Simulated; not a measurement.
ThMg2 (slab)

Input file:

```
crystal:
  lattice:
    - [5.9813262107, 0.0, 0.0]
    - [-2.9906631054, 5.1799804468, 0.0]
    - [0.0, 0.0, 29.0407306514]
  atoms:
    - { symbol: Mg, position: [0.0, 0.0, 0.258257965] }
    - { symbol: Th, position: [0.3333333333, 0.6666666667, 0.2792790115] }
    - { symbol: Mg, position: [0.8333333333, 0.1666666667, 0.3423421511] }
    - { symbol: Mg, position: [0.8333333333, 0.6666666667, 0.3423421511] }
    - { symbol: Mg, position: [0.3333333333, 0.1666666667, 0.3423421511] }
    - { symbol: Th, position: [0.3333333333, 0.6666666667, 0.4054052907] }
    - { symbol: Mg, position: [0.6666666667, 0.3333333333, 0.4264263372] }
    - { symbol: Th, position: [0.0, 0.0, 0.4474473837] }
    - { symbol: Mg, position: [0.5, 0.5, 0.5105105233] }
    - { symbol: Mg, position: [0.5, 0.0, 0.5105105233] }
    - { symbol: Mg, position: [0.0, 0.5, 0.5105105233] }
    - { symbol: Th, position: [0.0, 0.0, 0.5735736628] }
    - { symbol: Mg, position: [0.3333333333, 0.6666666667, 0.5945947093] }
    - { symbol: Th, position: [0.6666666667, 0.3333333333, 0.6156157559] }
    - { symbol: Mg, position: [0.1666666667, 0.8333333333, 0.6786788954] }
    - { symbol: Mg, position: [0.1666666667, 0.3333333333, 0.6786788954] }
    - { symbol: Mg, position: [0.6666666667, 0.8333333333, 0.6786788954] }
    - { symbol: Th, position: [0.6666666667, 0.3333333333, 0.741742035] }
basis:
  ecutwfc: 420
kpoints:
  mp_grid: { grid: [6, 6, 1] }
hamiltonian:
  xc: pbesol
scf:
  occupations: { method: gaussian, width: 0.1 }
output:
  forces: true
  eigenvalues: true
  write_density: true
  write_potential: true
  elf: true
  volumetric_format: npy
efield:
  axis: 3
  dipole_correction: true
  ramp_width: 0.04
```

Launched as:

```sh
dft run input.yaml --threads 4 --pin off --max-ram 7168MiB --backend cpu --events-out ev --progress --plain --runs-dir out
```

Built by placing these elements on a known structure type; not relaxed (largest force 1.6 eV/Å).

These are results of an electronic-structure code, DFT PBEsol, scalar-relativistic, plane waves, PAW, not measurements.

Question: What can the converged valence pseudo-density and electron localisation function tell about the bonding?

Answer: Th–Mg (3.51 Å): ρ is about 0.13 e/Å³ halfway, with its minimum of 0.12 e/Å³ about 2.2 Å from Th; the ELF is about 0.30 at the midpoint.
Th–Th (3.66 Å): ρ is about 0.14 e/Å³ halfway; the ELF is about 0.20 at the midpoint: no shared electron pair shows on this line.

Question: Does the calculation give a band gap?

Answer: It has no gap at the Fermi level in this calculation.

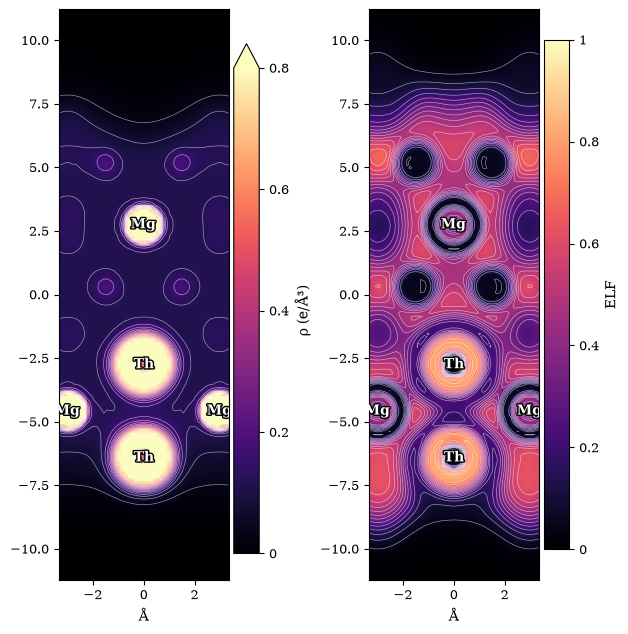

Computed valence pseudo-density and electron localisation function on the (100) plane of the calculation cell, a cut from vacuum to vacuum, in this order. Atoms just off the plane (Mg, 0.9 Å away) can leave unmarked features too.

Core electrons are frozen (PAW), and the valence fields are smoothed inside the atomic spheres.

The PBEsol single point behind this (18 atoms in its input) took 63 s of wall time on 4 threads of Arm Neoverse N1, with a peak memory of 2.3 GiB. The host was shared, so the time is rough. The program was a development build.
